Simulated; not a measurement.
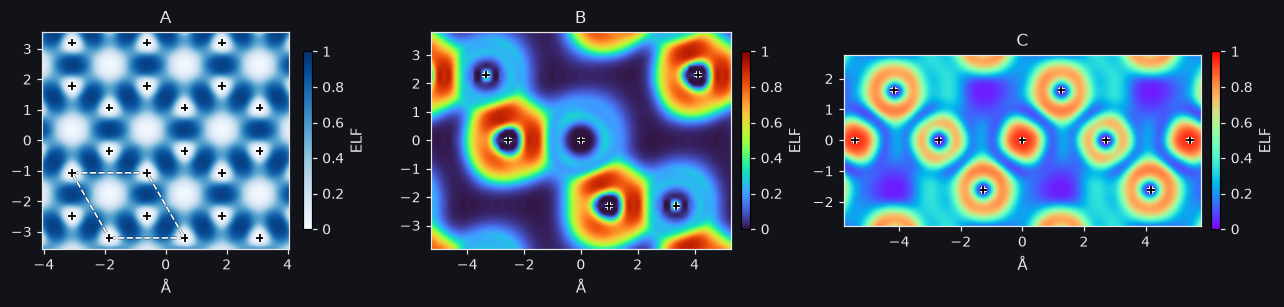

The ELF of 3 systems, each on a plane through atoms (crosses mark nuclei in the plane).

All numbers below come from DFT PBE, scalar-relativistic, plane waves, PAW.

System 1: CrWN2, the (110) plane of the conventional cell. Space group P-3m1; a structure generated by program, which may or may not match a known phase; the program warned that a starting moment wasn't kept; spin-polarised, but the moments vanished.

System 2: C, the (001) plane of the conventional cell. Space group P6/mmm; a structure generated by program, which may or may not match a known phase.

```
C
1.0
     2.46648    0.00000    0.00000
    -1.23324    2.13604    0.00000
     0.00000    0.00000    4.42272
C
2
Cartesian
  1.2333 0.7120 2.2114
  0.0000 1.4240 2.2114
```

System 3: InGa2P3, the (110) plane of the conventional cell. Space group P3m1; a structure generated by program, which may or may not match a known phase.

### Match each panel to its system.

Panel A is system 2, C: the plane holds C. C–C (1.42 Å): the ELF peaks at about 0.95 between the atoms. Panel B is system 3, InGa2P3: the plane holds In, Ga and P. Ga–P (2.37 Å): the ELF peaks at about 0.90 in the valence shell of P, 0.7 Å from its nucleus, and is about 0.75 at the midpoint. Panel C is system 1, CrWN2: the plane holds Cr, W and N. Cr–N (2.06 Å): the ELF peaks at about 0.80 in the valence shell of N, 0.7 Å from its nucleus, and is about 0.20 at the midpoint (no localised pair shows between them).

Wall-clock times: PBE single point (2 runs, 2 to 6 atoms), 19 to 34 s each on 1 to 4 threads; PBE cell relaxation (4 atoms), 43 s on 4 threads. They ran on various Arm Neoverse and Intel Xeon processors. Launch command of the longest: `dft run input.yaml --threads 4 --pin off --max-ram 8192MiB --backend cpu --events-out ev --progress --plain --runs-dir out`. The times give a sense of scale, and aren't a controlled comparison. The hosts were shared, so the times are rough. The program was a development build.
